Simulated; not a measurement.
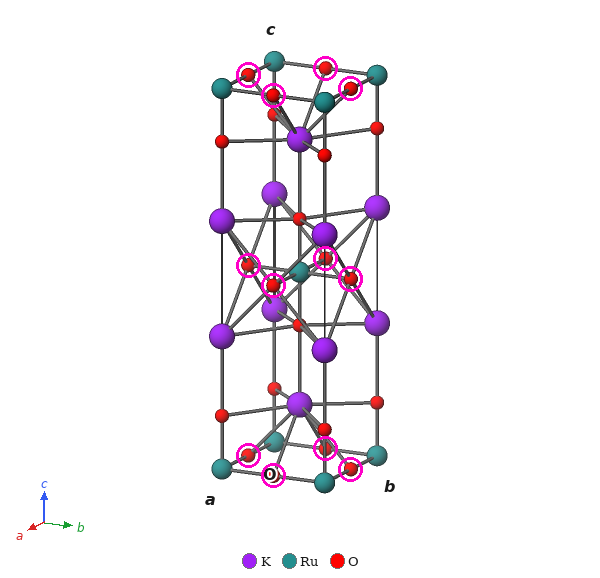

Crystal: K2RuO4, coordinates from a relaxation with DFT, PAW plane waves, r2scan; the starting structure was generated, so it need not be a known form of this composition. One unit cell; the ringed atoms, with their copies on corners, edges and faces, form one crystallographic orbit. All values are computed from the atomic coordinates in the standard setting (tolerance 0.002 Å).

a = 3.875 Å, b = 3.875 Å, c = 13.264 Å, α = 90.00°, β = 90.00°, γ = 90.00°; space group I4/mmm, No. 139.

Q: Which Wyckoff position do the ringed atoms fill?

A: O on 4c, site symmetry mmm.: 32 operations a cell over 8 that keep the site give 4 atoms, with 0 free parameters.

Q: List their coordinates.

A: (0, 1/2, 0); (1/2, 0, 0); (1/2, 0, 1/2); (0, 1/2, 1/2).

The run behind this (7 atoms in its input) took 90 s of wall time on 2 threads (processor not recorded). The program was a development build.
